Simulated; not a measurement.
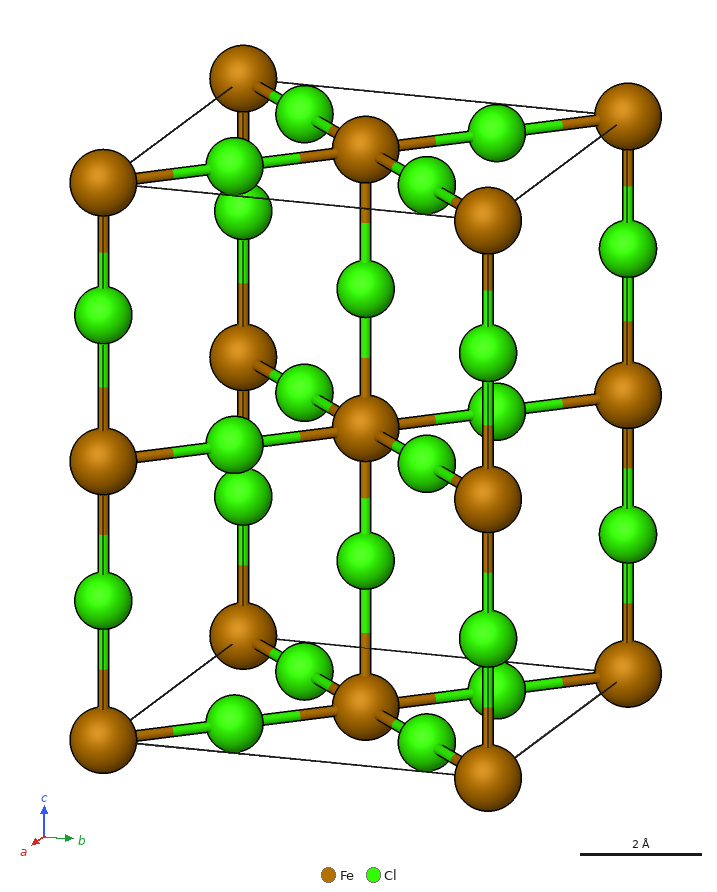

A ball-and-stick rendering, viewed slightly off an axis. Lines trace the edges of the conventional unit cell. Cell: a = 6.78 Å, b = 6.78 Å, c = 9.58 Å, α = 90.00°, β = 90.00°, γ = 90.00°.

The structure comes from a structure type filled with these elements by a generator (whether the compound takes this form wasn't checked). The cell was then strained or its atoms displaced on purpose. A calculation with the program used it as input.

> What can be read from this drawing?

Formula: FeCl3. The symmetry is that of I4mm (No. 107), on a body-centred tetragonal lattice. The cell comprises 4 formula units: 4 Fe, 12 Cl. About every Fe there are six Cl in an octahedral arrangement at about 2.3 to 2.5 Å. Each Cl atom is coordinated by two Fe in a nearly linear arrangement at about 2.3 to 2.5 Å. The bonds build a three-dimensional framework.

Computational set-up: DFT PBE+U, scalar-relativistic, plane waves, PAW, plane waves up to 420 eV, k-points about 0.38 Å⁻¹ apart, Gaussian smearing of 0.05 eV, U_eff = 4.00 eV on Fe d, collinear spins.

> Which atoms carry magnetic moments in this run, and how do they order?

The state reached is antiferromagnetic. Sizes: Fe 3.8 to 3.9 μB; net moment 0.0 μB in the run's cell of 8 atoms.

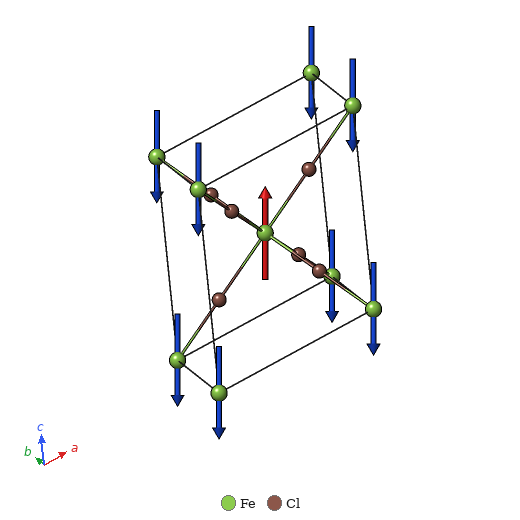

Site moments above 0.25 μB as arrows, small induced ones on non-metal atoms left out (red along the largest or up, blue against, purple across). The run's cell of 8 atoms is drawn in a reduced setting, so axes and origin can differ from the first picture.

> What is the band gap, if any?

A semiconductor at this level, with a gap of 0.48 eV on the k-mesh.

> Is this an equilibrium geometry for the method given?

No. The largest force is 0.73 eV/Å, on Cl. The pressure is 0.2 GPa, so the cell would expand. The stress isn't hydrostatic: its largest component is 0.5 GPa in size.

The PBE+U single point behind this (8 atoms in its input) needed 42 s of wall time on 2 threads of Arm Neoverse V1, with a peak memory of 0.77 GiB. Launch command: `dft run input.yaml --threads 2 --pin off --max-ram 2662MiB --backend cpu --events-out ev --progress --plain --runs-dir out`. The host was shared, and the program was a development build.
